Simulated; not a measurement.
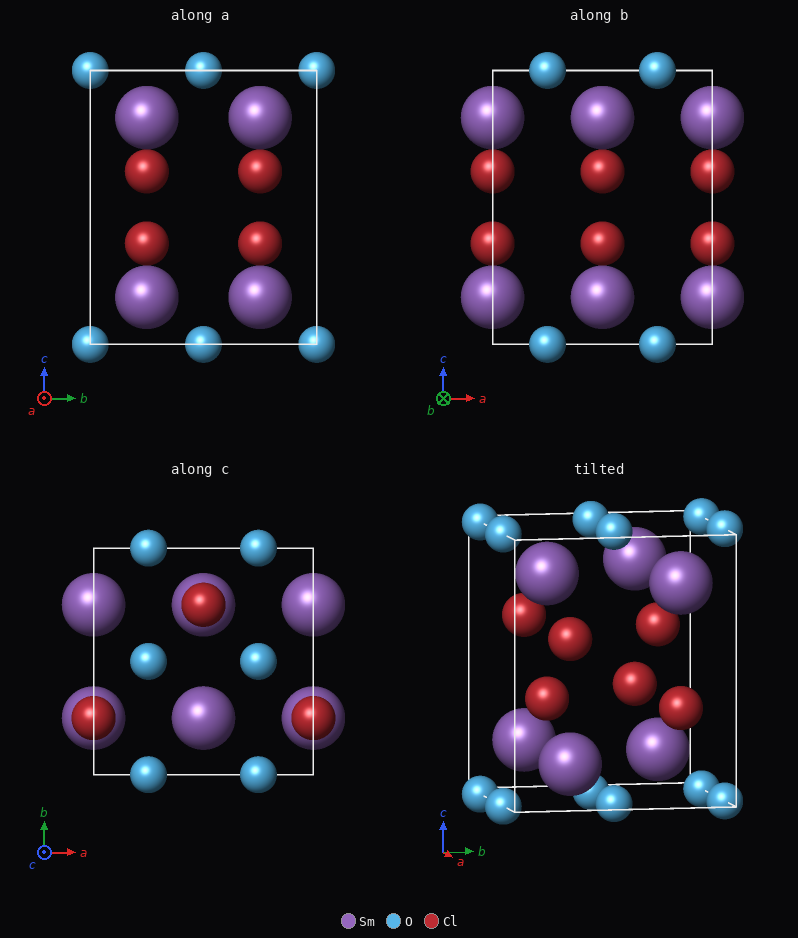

A spheres-only rendering, viewed along the a axis, along the b axis, along the c axis and slightly off an axis. The frame is the conventional unit cell; atoms at its boundary are shown with their periodic copies.

Lattice parameters: a = 5.541 Å, b = 5.709 Å, c = 6.904 Å, α = 90.00°, β = 90.00°, γ = 90.00°.

Q: Record the structure as a table of Wyckoff sites, with free fractional coordinates to two decimals.

A: Space group Cmme (No. 67).
| atom | site | x | y | z |
| --- | --- | --- | --- | --- |
| Sm | 4g | 0.50 | 0.75 | 0.17 |
| O | 4a | 0.75 | 0.00 | 0.00 |
| Cl | 4g | 0.50 | 0.75 | 0.63 |

Starting structure: a structure type known for this compound. The cell was then strained or its atoms displaced on purpose. It was the input of a calculation with the program.

Time and hardware: the PBE single point behind this (6 atoms in its input) took 42 s (wall time) on 4 threads of Intel Xeon 6975P-C (Granite Rapids), with a peak memory of 0.82 GiB. The host was shared with other jobs. The program was a development build.
